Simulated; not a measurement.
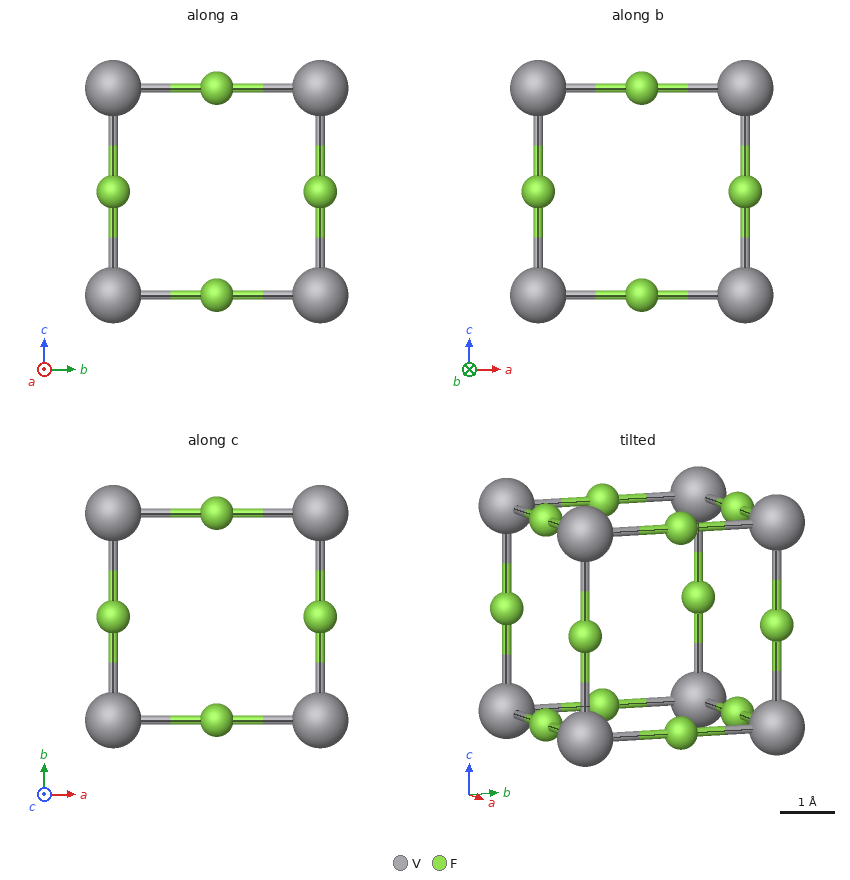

A ball-and-stick rendering, viewed along the a axis, along the b axis, along the c axis and slightly off an axis. The conventional unit cell is drawn as a box.

Lattice parameters: a = 3.8599 Å, b = 3.8599 Å, c = 3.8599 Å, α = 90.000°, β = 90.000°, γ = 90.000°.

**Express the structure as a CIF with its space group and independent sites.**

```cif
data_structure
_symmetry_space_group_name_H-M 'P m -3 m'
_symmetry_Int_Tables_number 221
_cell_length_a 3.8599
_cell_length_b 3.8599
_cell_length_c 3.8599
_cell_angle_alpha 90.000
_cell_angle_beta 90.000
_cell_angle_gamma 90.000
_cell_volume 57.51
loop_
_atom_site_label
_atom_site_type_symbol
_atom_site_symmetry_multiplicity
_atom_site_Wyckoff_symbol
_atom_site_fract_x
_atom_site_fract_y
_atom_site_fract_z
_atom_site_occupancy
V1 V 1 a 0.0000 0.0000 0.0000 1
F1 F 3 d 0.5000 0.0000 0.0000 1
```

The structure is a generated cell, made by putting these elements into a known structure type (the compound may or may not exist in this form); no relaxation was done. It was run through an electronic-structure code as a DFT input.

Run time: the run behind this (8 atoms in its input) took 4.2 min (wall time) on one thread (processor not recorded). The program was a development build.
